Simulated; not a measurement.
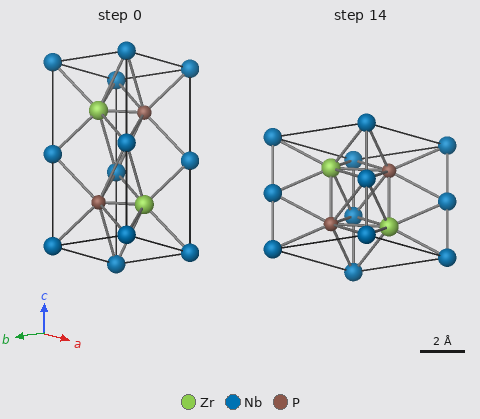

The structure of solid ZrNbP (built on the KZnP type) (coarse preliminary run) before (left) and after (right) a relaxation, at one scale.

Style: ball-and-stick. Shown: the cell of the calculation, from a free direction.

Case: KZnP type (P6_3/mmc, No. 194).

All numbers below come from an electronic-structure code, DFT PBE, scalar-relativistic, plane waves, PAW.

Input
```yaml
crystal:
  lattice:
    - [3.6583253175, 0.0, 0.0]
    - [-1.8291626588, 3.1682026603, 0.0]
    - [0.0, 0.0, 9.0697882744]
  atoms:
    - { symbol: Zr, position: [0.3333333333, 0.6666666667, 0.75] }
    - { symbol: Zr, position: [0.6666666667, 0.3333333333, 0.25] }
    - { symbol: Nb, position: [0.0, 0.0, 0.0] }
    - { symbol: Nb, position: [0.0, 0.0, 0.5] }
    - { symbol: P, position: [0.3333333333, 0.6666666667, 0.25] }
    - { symbol: P, position: [0.6666666667, 0.3333333333, 0.75] }
basis:
  ecutwfc: 420
kpoints:
  mp_grid: { grid: [6, 6, 2] }
hamiltonian:
  xc: pbe
scf:
  occupations: { method: gaussian, width: 0.1 }
  lower_state_search: "off"
output:
  forces: true
  stress: true
  eigenvalues: true
relax:
  adjacent_minimum: "off"
  f_tol: 0.04
  max_steps: 70
  cell: { stress_tol: 0.4 }
```

Launched with:
```bash
dft run input.yaml --threads 1 --pin off --max-ram 2560MiB --backend cpu --events-out ev --progress --plain --runs-dir out
```

> Describe what moved and what it gained.

The energy falls by 1969 meV per atom in 12 accepted moves (14 points after the start). All forces vanish by symmetry, so only the cell relaxes. Pressure: 42.26 GPa at the start and 0.02 GPa at the end. The SCF was repeated twice at an unchanged geometry on a basis and grid sized afresh for the cell, which shifted the energy by 34.7 meV per atom at most. No atom moves by more than 0.005 Å relative to the cell. The volume changes by −1.7 %, with a = b 3.658 → 4.648 Å (+27.1 %), c 9.070 → 5.522 Å (−39.1 %). Near-neighbour distances that change, for instance: Nb3–Nb4 4.535 → 2.761 Å, Zr1–P5 4.535 → 2.761 Å, Zr1–P6 2.112 → 2.684 Å, Zr1–Nb3 3.099 → 3.018 Å. New near contacts form, among them: Nb3–Nb4 (4.53 → 2.76 Å), Zr1–P5 (4.53 → 2.76 Å), Zr2–P6 (4.53 → 2.76 Å). The space group stays P6_3/mmc (No. 194). Cost: 53 s on 1 thread of Arm Neoverse V1, on a shared host, peak memory 0.39 GiB.
